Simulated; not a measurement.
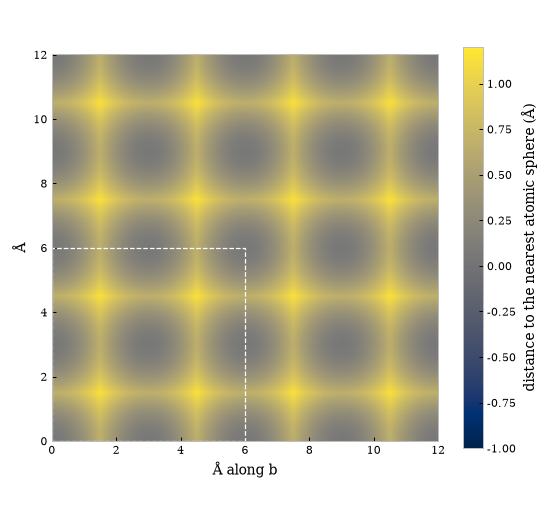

Map of the distance to the nearest atomic sphere in CdTe in space group Fm-3m, computed on the section x = 0.250 (parallel to b and c; the dashed line is one cell). The black line marks the spheres' surfaces; positive values are empty space; unlabelled circles belong to atoms above or below the section.

Hard-sphere model; covalent radii (Cordero): Cd 1.44 Å, Te 1.38 Å.

The cell is taken from the geometry relaxed with DFT, PBEsol, plane waves, PAW.

```
CELL_PARAMETERS angstrom
6.00364 0.00000 0.00000
0.00000 6.00364 0.00000
0.00000 0.00000 6.00364
ATOMIC_POSITIONS crystal
Cd 0.00000 0.00000 0.00000
Te 0.50000 0.00000 0.00000
Cd 0.00000 0.50000 0.50000
Te 0.50000 0.50000 0.50000
Cd 0.50000 0.00000 0.50000
Te 0.00000 0.00000 0.50000
Cd 0.50000 0.50000 0.00000
Te 0.00000 0.50000 0.00000
```

> Where is the largest hole in this section, and how large is it?

At 0.250, 0.250, 0.250 (fractional), where the distance reaches 1.16 Å; it is enclosed by 4 Cd + 4 Te in a cubic arrangement. It is the largest hole of the crystal.

> How much of the crystal lies outside the spheres?

About 56 % of the cell's volume, and 100 % of this section's area.

> What can pass through?

The largest sphere that fits anywhere has a diameter of 2.32 Å; the largest that can travel through the crystal, about 1.4 Å.

The PBEsol relaxation behind this (2 atoms in its input) took 3.6 s of wall time on 2 threads of AMD EPYC 7R13 (Zen 3), with a peak memory of 0.49 GiB. Command: `dft run input.yaml --threads 2 --pin off --max-ram 29491MiB --backend cpu --events-out ev --progress --plain --runs-dir out`. The host was shared, so the time is rough. The program was a development build.
